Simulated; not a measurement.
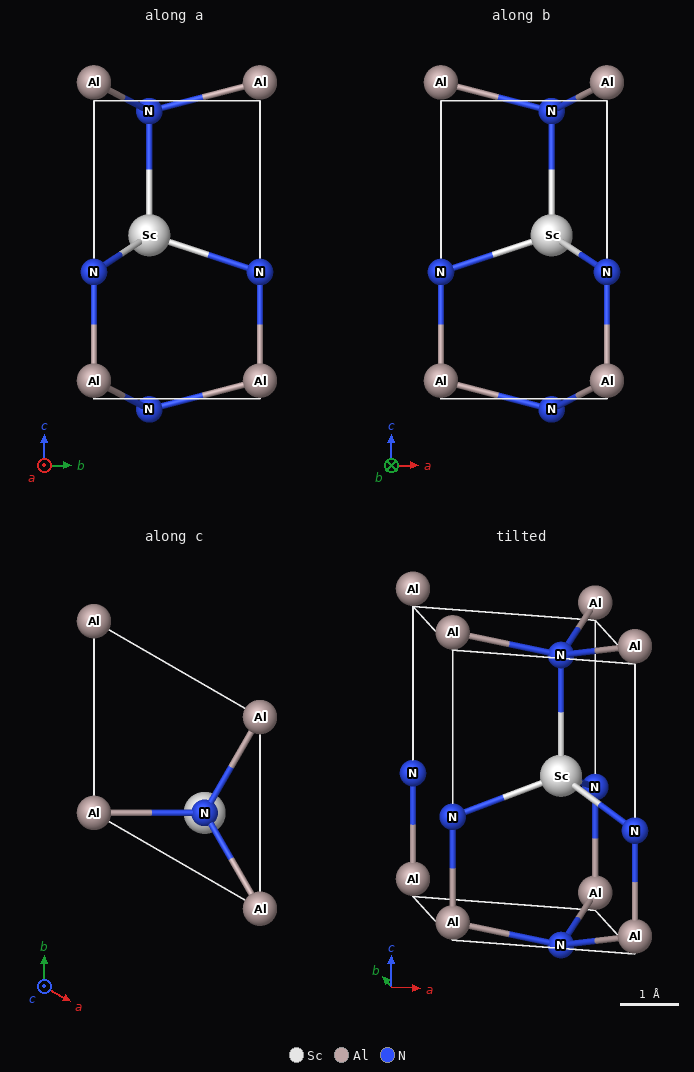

This ball-and-stick model is shown along the a axis, along the b axis, along the c axis and slightly off an axis. The parallelepiped is the conventional unit cell.

Lattice parameters: a = 3.3400 Å, b = 3.3400 Å, c = 5.1959 Å, α = 90.000°, β = 90.000°, γ = 120.000°.

**Set out the cell and atoms as a CIF in P1 with every atom of the cell, with free fractional coordinates to two decimals.**

```cif
data_structure
_symmetry_space_group_name_H-M 'P 1'
_symmetry_Int_Tables_number 1
_cell_length_a 3.3400
_cell_length_b 3.3400
_cell_length_c 5.1959
_cell_angle_alpha 90.000
_cell_angle_beta 90.000
_cell_angle_gamma 120.000
_cell_volume 50.20
loop_
_atom_site_label
_atom_site_type_symbol
_atom_site_fract_x
_atom_site_fract_y
_atom_site_fract_z
_atom_site_occupancy
Sc1 Sc 0.6667 0.3333 0.55 1
Al1 Al 0.00 0.00 0.06 1
N1 N 0.6667 0.3333 0.96 1
N2 N 0.00 0.00 0.43 1
```

Its origin is a random cell made by a generator, so it need not be a real form of the compound. The structure drawn was relaxed with DFT PBE, scalar-relativistic, plane waves, PAW.

The PBE cell relaxation behind this (4 atoms in its input) took 45 s (wall time) on one thread of Intel Xeon at 2.5 GHz (Skylake/Cascade Lake), with a peak memory of 0.43 GiB. The command was `dft run input.yaml --threads 1 --pin off --max-ram 2560MiB --backend cpu --events-out ev --progress --plain --runs-dir out`. The host was shared, and the program was a development build.
